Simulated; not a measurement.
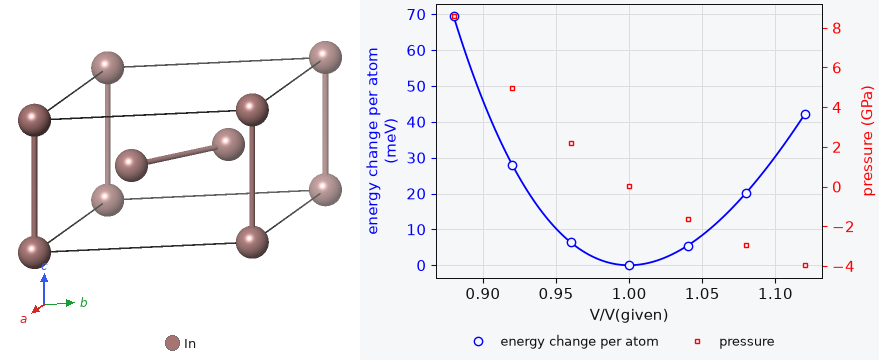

Figure. Energy change per atom and pressure against V/V(given) for In, space group P6/mmm (No. 191). The conventional cell is drawn beside the plot.

V(given) is 24.97 Å³/atom.

A third-order Birch–Murnaghan fit gives V0 = 24.96 Å³/atom, B0 = 47.4 GPa and B′ = 5.3. The energy change per atom is 69.38 meV at V/V(given) 0.88 and 42.09 meV at 1.12; the lowest computed point is at V/V(given) 1.00 (0.00 meV), and no other minimum shows. The pressure falls from 8.57 GPa at V/V(given) 0.88 to −3.96 GPa at 1.12, and changes sign near 1.00.

Calculation: plane-wave DFT, scalar-relativistic PAW made under PBE with cores redone for the functional, no dispersion; the given relaxed cell is scaled uniformly, energy at zero smearing counts from the unscaled cell, pressure at the given Fermi-Dirac smearing is positive in compression. Level: LDA, no spin polarisation.

```csv
setting,value
wave cutoff,420 eV
smearing width,0.1 eV
k mesh,8×8×11
```

Cell as given: a = 5.196 Å, b = 5.196 Å, c = 3.204 Å, α = 90.00°, β = 90.00°, γ = 120.00°; 3 atoms.

Timing: 7 timed runs behind this (inputs of 3 atoms) took 2 to 2.9 s of wall time each (median 2.4 s), on 2 threads (processor not recorded). The program was a development build.
